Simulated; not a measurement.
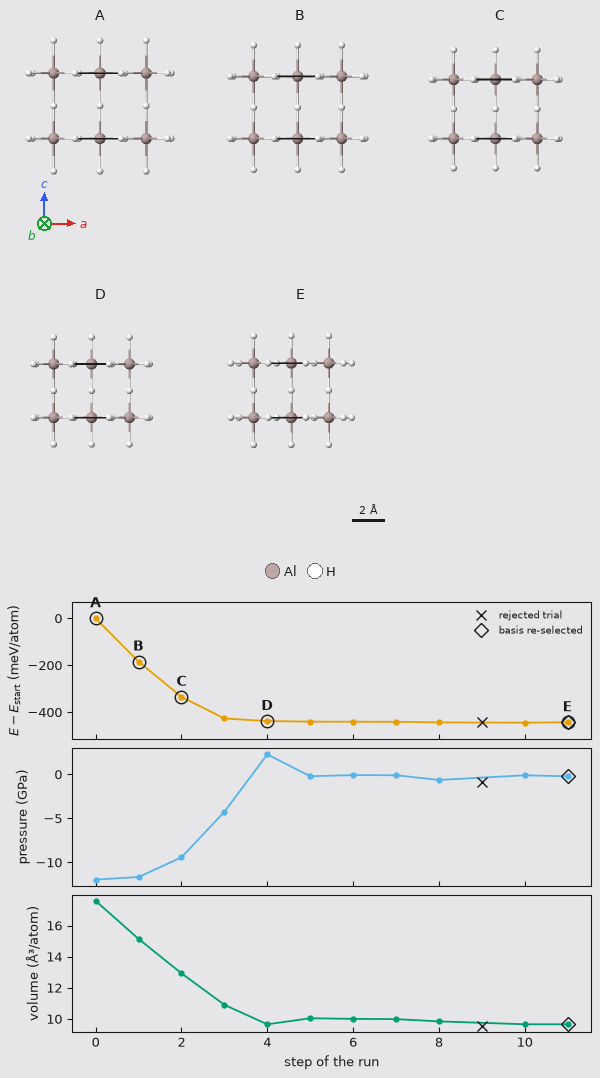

Frames of a relaxation of a crystal of AlH₃ (a generated structure, set up in P4/mbm) (coarse preliminary run), marked on the history of the run. Style: ball-and-stick. Shown: the cell of the calculation, along the b axis.

All numbers below come from DFT PBE, scalar-relativistic, plane waves, PAW. Set-up: plane-wave cutoff 420 eV; k-point mesh 4 × 4 × 4; occupations gaussian; smearing width 0.1 eV; no spin polarisation; cell and atoms relaxed; force threshold 0.04 eV/Å; at most 70 steps.

**What happens along the run?**

The largest moves relative to the cell, 0.24 Å, are those of H atoms. Al stays in place. The volume changes by −45.1 %, with a = b 5.838 → 4.742 Å (−18.8 %), c 4.128 → 3.436 Å (−16.8 %). Among the contacts that change: Al–H 2.070 → 1.717 Å. The space group stays P4/mbm (No. 127). After 9 accepted moves (11 points after the start) the energy has fallen by 443 meV per atom. Largest force component: 0.12 eV/Å at the start, 0.012 eV/Å at the end. The pressure goes from −11.94 to −0.22 GPa. The line search rejected the trial step at point 9 of the run, counted from 0. The SCF was repeated once at an unchanged geometry on a basis and grid sized afresh for the cell, which shifted the energy by 1.5 meV per atom at most. The run took 26 s on 1 thread of Arm Neoverse V1, with other jobs on the host, peak memory 0.35 GiB. From step 0 to 1: H atoms move most (0.02 Å), volume −13.9 %, energy −184 meV per atom. From step 1 to 2: volume −14.6 %, energy −150 meV per atom. From step 2 to 4: volume −25.3 %, energy −103 meV per atom. From step 4 to 11: H atoms move most (0.26 Å), energy −5.2 meV per atom.
